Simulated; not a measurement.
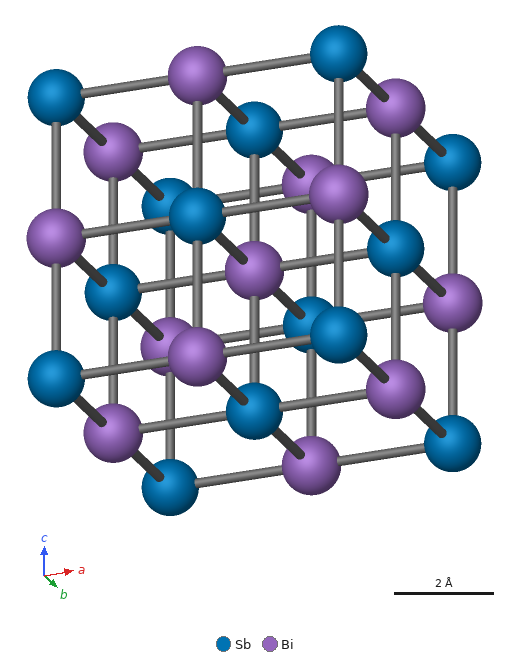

Normal modes of crystalline BiSb (a generated structure) at a fixed volume, at the zone centre. A ball-and-stick model of the conventional cell (4 times the calculation's cell), seen from a free direction. Lengths and directions refer to the drawn axes.

Level of theory: DFT LDA, scalar-relativistic, plane waves, PAW.

Input
```yaml
crystal:
  lattice:
    - [0.0, 3.0956, 3.0956]
    - [3.0956, 0.0, 3.0956]
    - [3.0956, 3.0956, 0.0]
  atoms:
    - { symbol: Sb, position: [0.0, 0.0, 0.0] }
    - { symbol: Bi, position: [0.5, 0.5, 0.5] }
basis:
  ecutwfc: 420
kpoints:
  mp_grid: { grid: [12, 12, 12] }
hamiltonian:
  xc: lda
scf:
  occupations: { method: fermi_dirac, width: 0.15 }
output:
  eigenvalues: true
phonons:
  method: dfpt
  eigenvectors: true
```

Command:
```bash
dft run input.yaml --threads 1 --pin off --max-ram 1228MiB --backend cpu --events-out ev --progress --plain --runs-dir out
```

The frequencies depend somewhat on the k-mesh and the smearing.

Q: List the optical modes.

A: The calculation's cell holds 2 atoms, so there are 3 optical modes, in 1 level. The optical modes span T₁u. One level is unstable (imaginary frequency).

```csv
level,symmetry,frequency (cm⁻¹),activity
1,T₁u,67i,infrared-active
```

In this calculation the crystal has no gap, so free carriers would screen its infrared response.

The displacement patterns (one member of each degenerate set):

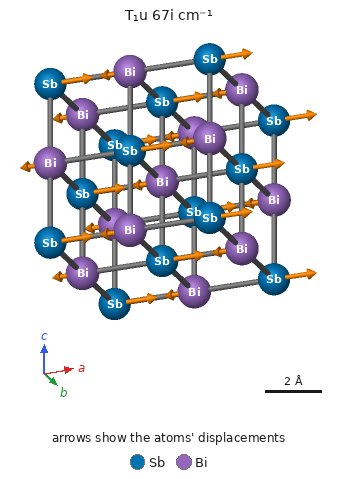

Time and hardware: the LDA phonon run behind this took 90 s of wall time on one thread of Arm Neoverse N1, with a peak memory of 0.83 GiB. The host was shared, and the program was a development build.
